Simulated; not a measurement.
System NaGdS₂ (space group R-3m, No. 166); source of the atomic positions: coordinates from a relaxation at fixed volume with the program, DFT PBE+U, scalar-relativistic, plane waves, PAW.

```
Na Gd S
1.0
     4.03089    0.00000    0.00000
    -2.01544    3.49085    0.00000
     0.00000    0.00000   19.99468
Na Gd S
3 3 6
Direct
  0.66667 0.33333 0.83333
  0.33333 0.66667 0.16667
  0.00000 0.00000 0.50000
  0.00000 0.00000 0.00000
  0.66667 0.33333 0.33333
  0.33333 0.66667 0.66667
  0.33333 0.66667 0.92347
  0.00000 0.00000 0.74320
  0.00000 0.00000 0.25680
  0.66667 0.33333 0.07653
  0.66667 0.33333 0.59013
  0.33333 0.66667 0.40987
```

Describe the stacking along c, with columns A (0, 0), B (1/3, 2/3), C (2/3, 1/3) of the hexagonal mesh.

Gd(A) – S(C) – Na(B) – S(A) – Gd(C) – S(B) – Na(A) – S(C) – Gd(B) – S(A) – Na(C) – S(B) (twelve layers in 19.99 Å).

S layers alone: CABCAB, the cubic close-packed type.

Na: three octahedral sites; Gd: three octahedral sites, counted in one hexagonal cell.

Polytype symbol O3, Delmas's symbol (site of Na and number of slabs in the repeat).

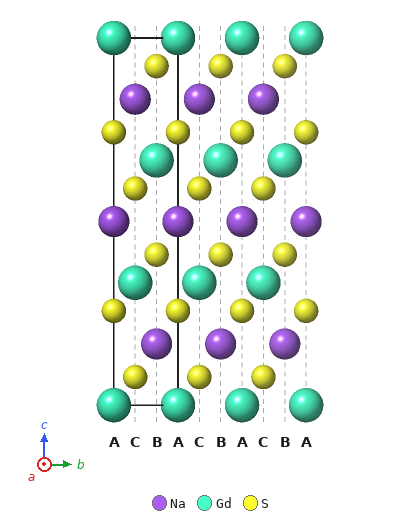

Projection along an edge of the hexagonal mesh, stacking direction c upwards. The dashed lines mark the three columns A (0, 0), B (1/3, 2/3) and C (2/3, 1/3). The sequence starts with the first layer at or above the cell's origin.

The PBE+U fixed-volume relaxation behind this (4 atoms in its input) needed 36 s of wall time on 2 threads (processor not recorded). The program was a development build.
